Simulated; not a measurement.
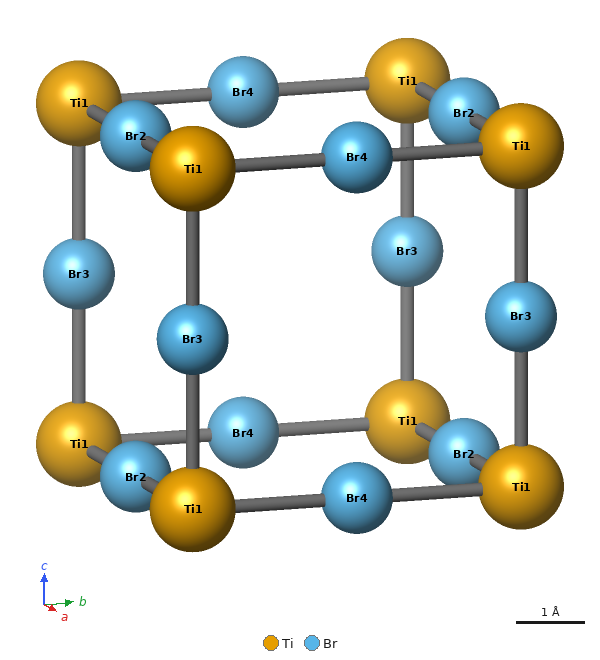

Reference structure: crystalline TiBr₃ (built on the ReO3 type). A ball-and-stick model of the cell of the calculation, seen slightly off an axis.

Method: DFT PBE, scalar-relativistic, plane waves, PAW. (plane-wave cutoff 420 eV; k-point mesh 6 × 6 × 6; occupations gaussian; smearing width 0.05 eV; collinear spin)

The variant: The cell is strained by +1.0 % along c and none across it (volume +1.0 %), the atoms keeping their fractional coordinates. No relaxation follows.

The input:
```yaml
crystal:
  lattice:
    - [5.1441710904, 0.0, 0.0]
    - [0.0, 5.1441710904, 0.0]
    - [0.0, 0.0, 5.1956128013]
  atoms:
    - { symbol: Ti, position: [0.0, 0.0, 0.0], spin: 0.93 }
    - { symbol: Br, position: [0.5, 0.0, 0.0] }
    - { symbol: Br, position: [0.0, 0.0, 0.5] }
    - { symbol: Br, position: [0.0, 0.5, 0.0] }
basis:
  ecutwfc: 420
  ecutrho_ratio: 4
kpoints:
  mp_grid: { grid: [6, 6, 6] }
hamiltonian:
  xc: pbe
scf:
  occupations: { method: gaussian, width: 0.05 }
output:
  forces: true
  stress: true
  eigenvalues: true
  populations: true
magnetization:
  spin_polarized: true
```

Command:
```bash
dft run input.yaml --threads 2 --pin off --max-ram 2662MiB --backend cpu --events-out ev --progress --plain --runs-dir out
```

**What is the effect?**

The energy changes by less than 1 meV per atom. The pressure goes from 0.0 to −0.3 GPa. The principal stresses (compression positive) are −0.6 GPa along c and −0.2 GPa across it. All forces vanish by symmetry. The absolute magnetisation per cell goes from 1.12 to 1.13 μB (net moment 1.00 and 1.00 μB). Among the bonded contacts that change: Br–Ti 2.572 → 2.572 to 2.598 Å. The space group (tolerance 0.01 Å) goes from Pm-3m (No. 221) to P4/mmm (No. 123).

Time and hardware: of two timed runs behind this (PBE single point; inputs of 4 atoms), the shorter needed 6.4 s of wall time and the longer 13 s, on 2 threads of Arm Neoverse V2. The hosts were shared with other jobs. The program was a development build.
